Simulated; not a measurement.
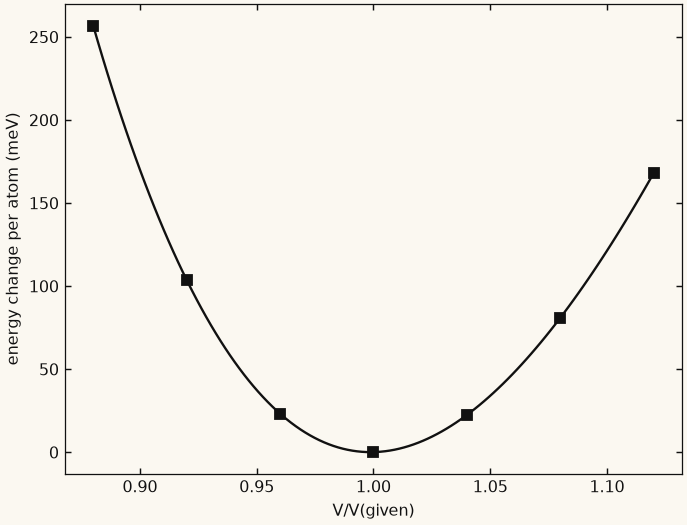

The picture above shows the energy change per atom against V/V(given).

How it was computed, with an electronic-structure code: plane-wave DFT, scalar-relativistic PAW made under PBE with cores redone for the functional, no dispersion; the given relaxed cell is scaled uniformly, energy at zero smearing counts from the unscaled cell, pressure at the given Fermi-Dirac smearing is positive in compression. Level: PBEsol, no spin polarisation.

### For which of these solids was it computed?
A. Si, Pm-3m (No. 221), 15.8 Å³/atom
B. Au, Pm-3m (No. 221), 19.6 Å³/atom
C. Ru, Fm-3m (No. 225), 13.4 Å³/atom

C, Ru: energy change per atom from 0 meV to 257 meV, V0 13.38 Å³/atom, B0 341 GPa. The others give: Si, energy change per atom from 0 meV to 104 meV, V0 15.89 Å³/atom, B0 109 GPa; Au, energy change per atom from 0 meV to 155 meV, V0 19.58 Å³/atom, B0 131 GPa.

Cost: 21 timed runs behind this (PBEsol equation of state) took 0.5 to 1.3 s of wall time each (median 0.67 s), on 2 threads (processor not recorded). The program was a development build.
